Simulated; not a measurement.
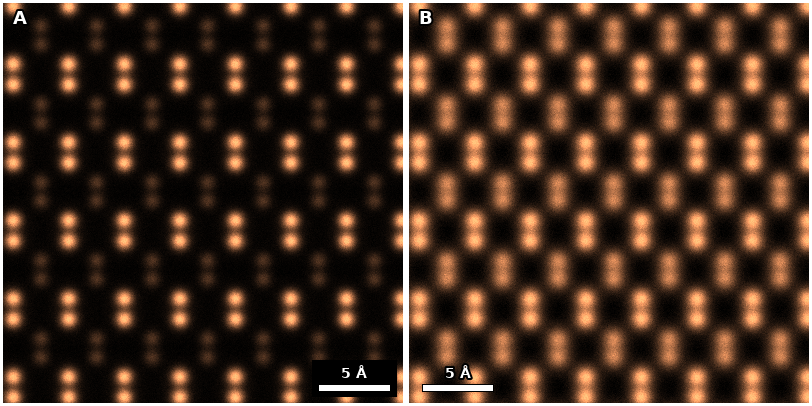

Two simulated images of the same area of SiGe (Pmma, No. 51) along [100], with a probe of 0.91 Å. One is incoherent Z contrast (Z^1.7 per atom), the other the projected potential of neutral atoms blurred by the probe (iDPC-like, thin sample). Brightness is counted from the darkest point of the image. Shot noise was added. Structure: the geometry relaxed with DFT, PBE, plane waves, PAW; the starting structure was generated, so it need not be a known form of this composition.

Question: Which panel is which, and how can one tell?

Answer: A is the Z-contrast image and B the potential image. The columns of 1 Si per repeat reach about 24 % of the brightest peak (1 Ge) in A but about 69 % in B, mainly since the potential grows much more slowly with atomic number.

The PBE relaxation behind this (4 atoms in its input) needed 35 s (wall time) on 2 threads of Arm Neoverse N1, with a peak memory of 0.43 GiB. The host was shared, and the program was a development build.
